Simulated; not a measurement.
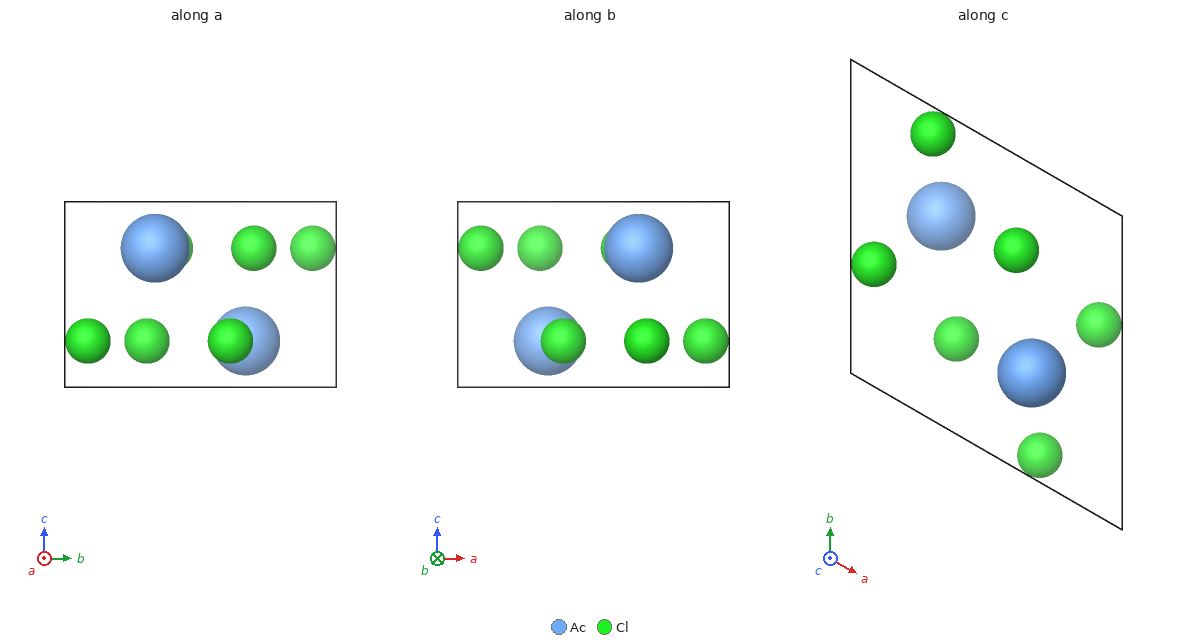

View along the a axis, along the b axis and along the c axis, drawn as a spheres-only model. The lines enclose the conventional unit cell; boundary atoms appear with their images.

Lattice parameters: a = 7.700 Å, b = 7.700 Å, c = 4.553 Å, α = 90.00°, β = 90.00°, γ = 120.00°.

Record the structure as a table of Wyckoff sites, with free fractional coordinates to two decimals.

Space group P6_3/m (No. 176).
```json
{"atom": "Ac", "site": "2c", "x": "0.3333", "y": "0.6667", "z": "0.25"}
{"atom": "Cl", "site": "6h", "x": "0.39", "y": "0.30", "z": "0.25"}
```

Source of the structure: a structure type known for this compound. It was relaxed at fixed volume with DFT PBE, scalar-relativistic, plane waves, PAW.

Cost: a run of the PBE fixed-volume relaxation behind this (8 atoms in its input) took 36 s (wall time) on 4 threads of Arm Neoverse V1, with a peak memory of 1.3 GiB. The host was shared, and the program was a development build.
